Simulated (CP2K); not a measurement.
## Run report: AlGaN$_{2}$, single-point calculation

- system: AlGaN$_{2}$ (R3m, 4 atoms in the cell)
- method: with the settings of its input (CP2K 2026.2)

The structure was built on a prototype by a generator; it need not be a known phase. Some settings of this run were made unusual or wrong on purpose. The geometry comes from this level: r2SCAN.

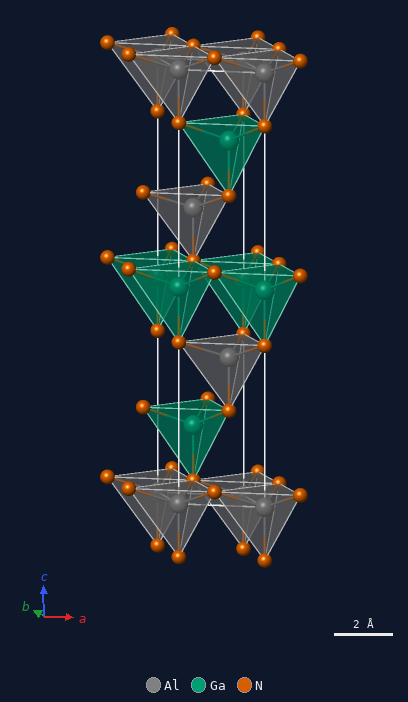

*The input geometry (polyhedral view of the cell 3 times as large as that of the calculation, set on its symmetry axes, seen slightly off an axis; polyhedra are completed across the faces of the cell). An atom can appear more than once, as a periodic image.*

## Input file
```
&GLOBAL
 PROJECT run
 RUN_TYPE ENERGY_FORCE
 PRINT_LEVEL LOW
&END GLOBAL
&FORCE_EVAL
 METHOD QS
 STRESS_TENSOR ANALYTICAL
 &DFT
  BASIS_SET_FILE_NAME BASIS_MOLOPT
  POTENTIAL_FILE_NAME GTH_POTENTIALS
  &QS
   EXTRAPOLATION USE_GUESS
  &END QS
  &MGRID
   CUTOFF 30
   REL_CUTOFF 50
  &END MGRID
  &XC
   &XC_FUNCTIONAL PBE
   &END XC_FUNCTIONAL
  &END XC
  &KPOINTS
   SCHEME MONKHORST-PACK 5 5 5
   SYMMETRY F
   FULL_GRID F
  &END KPOINTS
  &SCF
   ADDED_MOS 10
   EPS_SCF 1e-6
   MAX_SCF 80
   &DIAGONALIZATION
   &END DIAGONALIZATION
   &MIXING
    METHOD BROYDEN_MIXING
    ALPHA 0.3
   &END MIXING
   &SMEAR
    METHOD FERMI_DIRAC
    ELECTRONIC_TEMPERATURE [K] 232
   &END SMEAR
   &PRINT
    &ITERATION_INFO
    &END ITERATION_INFO
   &END PRINT
  &END SCF
  &PRINT
   &BAND_STRUCTURE
    FILE_NAME bands.bs
    ADDED_MOS 6
    &KPOINT_SET
     UNITS B_VECTOR
     SPECIAL_POINT 0.00000000 0.00000000 0.00000000
     NPOINTS 0
    &END KPOINT_SET
    &KPOINT_SET
     UNITS B_VECTOR
     SPECIAL_POINT -0.50000000 -0.50000000 -0.50000000
     NPOINTS 0
    &END KPOINT_SET
    &KPOINT_SET
     UNITS B_VECTOR
     SPECIAL_POINT -0.50000000 -0.18750003 -0.81249997
     NPOINTS 0
    &END KPOINT_SET
    &KPOINT_SET
     UNITS B_VECTOR
     SPECIAL_POINT -0.18750003 0.18750003 -0.50000000
     NPOINTS 0
    &END KPOINT_SET
    &KPOINT_SET
     UNITS B_VECTOR
     SPECIAL_POINT 0.00000000 0.00000000 -0.50000000
     NPOINTS 0
    &END KPOINT_SET
    &KPOINT_SET
     UNITS B_VECTOR
     SPECIAL_POINT 0.00000000 0.34375001 -0.34375001
     NPOINTS 0
    &END KPOINT_SET
    &KPOINT_SET
     UNITS B_VECTOR
     SPECIAL_POINT -0.34375001 0.00000000 -0.65624999
     NPOINTS 0
    &END KPOINT_SET
    &KPOINT_SET
     UNITS B_VECTOR
     SPECIAL_POINT -0.50000000 0.00000000 -0.50000000
     NPOINTS 0
    &END KPOINT_SET
   &END BAND_STRUCTURE
  &END PRINT
 &END DFT
 &SUBSYS
  &CELL
   A 5.43075163 0.00000000 0.00000000
   B 4.52562528 3.00196254 0.00000000
   C 4.52562528 1.36452825 2.67391880
  &END CELL
  &COORD
   SCALED
   Al 1.00025765 0.00025765 0.00025765
   Ga 0.49979719 0.49979719 0.49979719
   N 0.37234282 0.37234282 0.37234282
   N 0.87760234 0.87760234 0.87760234
  &END COORD
  &KIND Al
   BASIS_SET SZV-MOLOPT-SR-GTH
   POTENTIAL GTH-PBE
  &END KIND
  &KIND Ga
   BASIS_SET SZV-MOLOPT-SR-GTH
   POTENTIAL GTH-PBE
  &END KIND
  &KIND N
   BASIS_SET SZV-MOLOPT-SR-GTH
   POTENTIAL GTH-PBE
  &END KIND
 &END SUBSYS
 &PRINT
  &STRESS_TENSOR
  &END STRESS_TENSOR
  &FORCES
  &END FORCES
 &END PRINT
&END FORCE_EVAL
```

Run on 2 threads of Arm Neoverse V1, 24 GiB of memory available, shared host.

Launch command:
```bash
cp2k.psmp -i run.inp
```

## Log
```
uzlci5

 CP2K| version string:                                       CP2K version 2026.2
 CP2K|            -lib tblite libvori libbqb
 CP2K| Input file name                                                   run.inp

 GLOBAL| Force Environment number                                              1
 GLOBAL| Cholesky decomposition library                                ScaLAPACK
 GLOBAL| Direct generalized diagonalization requested                          F
 GLOBAL| Matrix multiplication library                                 ScaLAPACK

 GENERATE|  Preliminary Number of Bonds generated:                             0
 GENERATE|  Achieved consistency in connectivity generation.

 *******************************************************************************
 *******************************************************************************
 **                                                                           **
 **     #####                         ##              ##                      **
 **    ##   ##            ##          ##              ##                      **
 **   ##     ##                       ##            ######                    **
 **   ##     ##  ##   ##  ##   #####  ##  ##   ####   ##    #####    #####    **
 **   ##     ##  ##   ##  ##  ##      ## ##   ##      ##   ##   ##  ##   ##   **
 **   ##  ## ##  ##   ##  ##  ##      ####     ###    ##   ######   ######    **
 **    ##  ###   ##   ##  ##  ##      ## ##      ##   ##   ##       ##        **
 **     #######   #####   ##   #####  ##  ##  ####    ##    #####   ##        **
 **           ##                                                    ##        **
 **                                                                           **
 **                                                ... make the atoms dance   **
 **                                                                           **
 **                      J. Chem. Phys. 152, 194103 (2020)                    **
 **                                                                           **
 *******************************************************************************

 *** available. The full set of unoccupied MOs will be used. Use           ***
 *** 'ADDED_MOS -1' to always use all available MOs and to get rid of this ***
 *** warning.                                                              ***

 TOTAL NUMBERS AND MAXIMUM NUMBERS

  Total number of            - Atomic kinds:                                   3
                             - Atoms:                                          4
                             - Shell sets:                                     4
                             - Shells:                                         9
                             - Primitive Cartesian functions:                 20
                             - Cartesian basis functions:                     22
                             - Spherical basis functions:                     21

  Maximum angular momentum of- Orbital basis functions:                        2
                             - Local part of the GTH pseudopotential:          2
                             - Non-local part of the GTH pseudopotential:      4

 SCF PARAMETERS         Density guess:                                    ATOMIC
                        --------------------------------------------------------
                        max_scf:                                              80
                        max_scf_history:                                       0
                        max_diis:                                              4
                        --------------------------------------------------------
                        eps_scf:                                        1.00E-06
                        eps_scf_history:                                0.00E+00
                        eps_diis:                                       1.00E-01
                        eps_eigval:                                     1.00E-05
                        --------------------------------------------------------
                        level_shift [a.u.]:                             0.000000
                        added MOs                                         8    0
                        --------------------------------------------------------
                        Mixing method:                            BROYDEN_MIXING
                                                charge density mixing in g-space
                        --------------------------------------------------------
                        Smear method:                                FERMI_DIRAC
                        Electronic temperature [K]:                        232.0
                        Electronic temperature [a.u.]:                  7.35E-04
                        Accuracy threshold:                             1.00E-10
                        --------------------------------------------------------
                        No outer SCF

 Extrapolation method: initial_guess

 Number of electrons:                                                         26
 Number of occupied orbitals:                                                 13
 Number of molecular orbitals:                                                21

 Number of orbital functions:                                                 21
 Number of independent orbital functions:                                     21

 SCF WAVEFUNCTION OPTIMIZATION

  ------------------------------------------------------------------------------
     1 NoMix/Diag. 0.30E+00    0.4     1.57437641       -96.4317819117 -9.64E+01
     2 Broy./Diag. 0.30E+00    0.7     1.58745164       -98.6015223295 -2.17E+00
     3 Broy./Diag. 0.30E+00    0.7     0.16479268       -96.3140438936  2.29E+00
     4 Broy./Diag. 0.30E+00    0.7     0.82467097       -96.3968447663 -8.28E-02
     5 Broy./Diag. 0.30E+00    0.7     0.48277833       -97.7958523166 -1.40E+00
     6 Broy./Diag. 0.30E+00    0.7     0.00697152       -96.8588701954  9.37E-01
     7 Broy./Diag. 0.30E+00    0.7     0.02886436       -96.8055093170  5.34E-02
     8 Broy./Diag. 0.30E+00    0.7     0.00453229       -96.7334940379  7.20E-02
     9 Broy./Diag. 0.30E+00    0.7     0.00084072       -96.7216425545  1.19E-02
    10 Broy./Diag. 0.30E+00    0.7     0.00135590       -96.7205272755  1.12E-03
    11 Broy./Diag. 0.30E+00    0.7     0.00021215       -96.7177567299  2.77E-03
    12 Broy./Diag. 0.30E+00    0.7     0.00006201       -96.7171460090  6.11E-04
    13 Broy./Diag. 0.30E+00    0.7     0.00000952       -96.7168959994  2.50E-04
    14 Broy./Diag. 0.30E+00    0.7     0.00000789       -96.7169009942 -4.99E-06
    15 Broy./Diag. 0.30E+00    0.7     0.00000375       -96.7169174709 -1.65E-05
    16 Broy./Diag. 0.30E+00    0.7     0.00000188       -96.7169138203  3.65E-06
    17 Broy./Diag. 0.30E+00    0.7     0.00000115       -96.7169086256  5.19E-06
    18 Broy./Diag. 0.30E+00    0.7     0.00000005       -96.7169078554  7.70E-07

  *** SCF run converged in    18 steps ***

  Electronic density on regular grids:        -26.0710404471       -0.0710404471
  Core density on regular grids:               26.0004842187        0.0004842187
  Total charge density on r-space grids:       -0.0705562284
  Total charge density g-space grids:          -0.0705562284

  Overlap energy of the core charge distribution:               0.00000000707401
  Self energy of the core charge distribution:               -152.63705149412226
  Core Hamiltonian energy:                                     44.79453680516436
  Hartree energy:                                              27.42747676140359
  Exchange-correlation energy:                                -16.30174708298105
  Electronic entropic energy:                                  -0.00012285192478
  Fermi energy:                                                 0.45136458638467

  Total energy:                                               -96.71690785540478
  Total energy (extrapolated to T->0):                        -96.71684642944240

 KPOINTS| Band Structure Calculation
 KPOINTS| Number of k-point sets                                               8
 KPOINTS| Number of added MOs/bands                                            6
 KPOINTS| Number of k-points in set    1                                       1
 KPOINTS| In units of b-vector [2pi/Bohr]
 KPOINTS| Special point     1 not specifi     0.000000     0.000000     0.000000
 KPOINTS| Time for k-point line                                            0.002
 KPOINTS| Number of k-points in set    2                                       1
 KPOINTS| In units of b-vector [2pi/Bohr]
 KPOINTS| Special point     1 not specifi    -0.500000    -0.500000    -0.500000
 KPOINTS| Time for k-point line                                            0.002
 KPOINTS| Number of k-points in set    3                                       1
 KPOINTS| In units of b-vector [2pi/Bohr]
 KPOINTS| Special point     1 not specifi    -0.500000    -0.187500    -0.812500
 KPOINTS| Time for k-point line                                            0.002
 KPOINTS| Number of k-points in set    4                                       1
 KPOINTS| In units of b-vector [2pi/Bohr]
 KPOINTS| Special point     1 not specifi    -0.187500     0.187500    -0.500000
 KPOINTS| Time for k-point line                                            0.002
 KPOINTS| Number of k-points in set    5                                       1
 KPOINTS| In units of b-vector [2pi/Bohr]
 KPOINTS| Special point     1 not specifi     0.000000     0.000000    -0.500000
 KPOINTS| Time for k-point line                                            0.002
 KPOINTS| Number of k-points in set    6                                       1
 KPOINTS| In units of b-vector [2pi/Bohr]
 KPOINTS| Special point     1 not specifi     0.000000     0.343750    -0.343750
 KPOINTS| Time for k-point line                                            0.002
 KPOINTS| Number of k-points in set    7                                       1
 KPOINTS| In units of b-vector [2pi/Bohr]
 KPOINTS| Special point     1 not specifi    -0.343750     0.000000    -0.656250
 KPOINTS| Time for k-point line                                            0.002
 KPOINTS| Number of k-points in set    8                                       1
 KPOINTS| In units of b-vector [2pi/Bohr]
 KPOINTS| Special point     1 not specifi    -0.500000     0.000000    -0.500000
 KPOINTS| Time for k-point line                                            0.002

 ENERGY| Total FORCE_EVAL ( QS ) energy [hartree]            -96.716907771625827

 FORCES| Atomic forces [hartree/bohr]
 FORCES|   Atom     x               y               z               |f|
 FORCES|      1  1.29493714E-02  3.90425098E-03  2.39088922E-03   1.37348370E-02
 FORCES|      2  8.62777260E-02  2.60136579E-02  1.59300189E-02   9.15113212E-02
 FORCES|      3  5.58066950E+00  1.68263637E+00  1.03040027E+00   5.91919437E+00
 FORCES|      4  7.21471424E+00  2.17531968E+00  1.33210584E+00   7.65236063E+00
 FORCES| Sum     1.28946108E+01  3.88787396E+00  2.38082701E+00
 FORCES| Total atomic force                                       1.36768012E+01

 STRESS| Analytical stress tensor [bar]
 STRESS|                        x                   y                   z
 STRESS|      x       -1.66292175010E+06  -6.20658554540E+05  -3.80073954482E+05
 STRESS|      y       -6.20658554540E+05   2.08431527659E+05  -1.14596414031E+05
 STRESS|      z       -3.80073954482E+05  -1.14596414031E+05   3.25391517196E+05
 STRESS| 1/3 Trace                                            -3.76366235082E+05
 STRESS| Determinant                                          -3.00465672779E+17

 STRESS| Eigenvectors and eigenvalues of the analytical stress tensor [bar]
 STRESS|                        1                   2                   3
 STRESS| Eigenvalues  -1.92023337963E+06   3.95567024487E+05   3.95567649898E+05
 STRESS|      x           0.942808948100      0.081780984391     -0.323145722507
 STRESS|      y           0.284267907355     -0.703534384493      0.651330274656
 STRESS|      z           0.174077695961      0.705939969422      0.686546222291
```

## What the run reported

| quantity | value |
| --- | --- |
| outcome | converged |
| space group (tolerance 0.01 Å) | R3m (160) |
| electrons treated | 26 |
| free energy | −2631.8011 eV |
| band gap | none (metallic) |
| pressure | −37.64 GPa |
| largest force (length of the vector) | 393.500 eV/Å |
| wall time | 14 s (CPU time 26 s) |
| peak memory | 0.16 GiB |

Some settings of this run were drawn to be unusual or wrong. It converged; results that depend on the unusual settings are not reference values.
